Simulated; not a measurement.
Input of the run:

```
crystal:
  lattice:
    - [0.0, 2.4991386893, 2.8070306139]
    - [2.4991386893, 0.0, 2.8070306139]
    - [2.4991386893, 2.4991386893, 0.0]
  atoms:
    - { symbol: "Y", position: [0.0, 0.0, 0.0] }
    - { symbol: "N", position: [0.25, 0.25, 0.25] }
kpoints:
  mp_grid: { grid: [8, 8, 8] }
  band_path:
    path:
      - [0.0, 0.0, 0.0]
      - [-0.5, -0.5, 0.0]
      - [-0.375, -0.375, 0.25]
      - [-0.375, 0.0, 0.375]
      - [0.0, 0.0, 0.5]
      - [-0.5, -0.25, 0.25]
      - [0.432292, -0.5, -0.067708]
    npoints: 1
hamiltonian:
  xc: r2scan
scf:
  occupations: { method: fixed }
  n_extra_bands: 4
output:
  forces: true
  stress: true
  eigenvalues: true
```

Run as:
```bash
dft run input.yaml --threads 4 --pin off --max-ram 3686MiB --backend cpu --events-out ev --progress --plain --runs-dir out
```

What does the calculation give for the electronic structure?

There is a gap; over the k points computed it is 2.20 eV (direct among those points). The upper group of valence states starts about 2.9 eV under the valence-band top (which lies at −1.1 eV on this axis), with a gap beneath it; it holds about 6 electrons a cell. Within the window shown, the tallest peak of the filled states lies 1.4 eV under the valence-band top, at about 3.4 states per eV and cell.

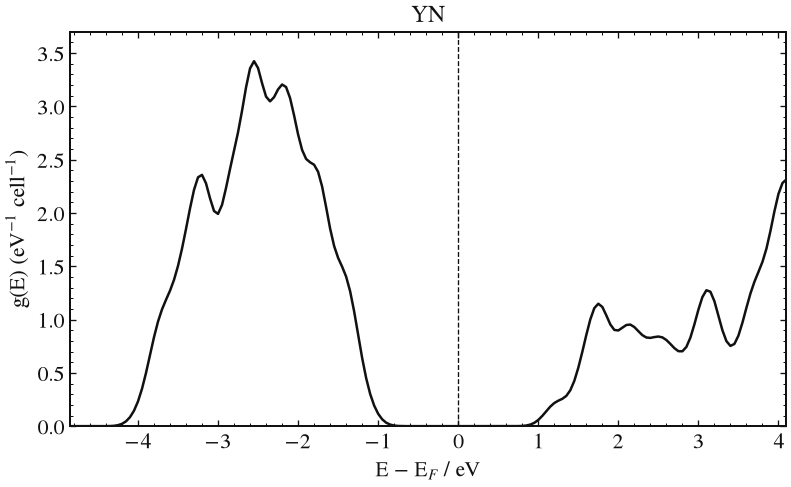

Density of states. Energies are counted from the Fermi level, put mid-gap where there is a gap. The curve is built from the levels of the k mesh with Gaussians 0.3 eV wide, which also blur the band edges.

The r2SCAN single point behind this (2 atoms in its input) took 4 s on 4 threads (processor not recorded). The program was a development build.
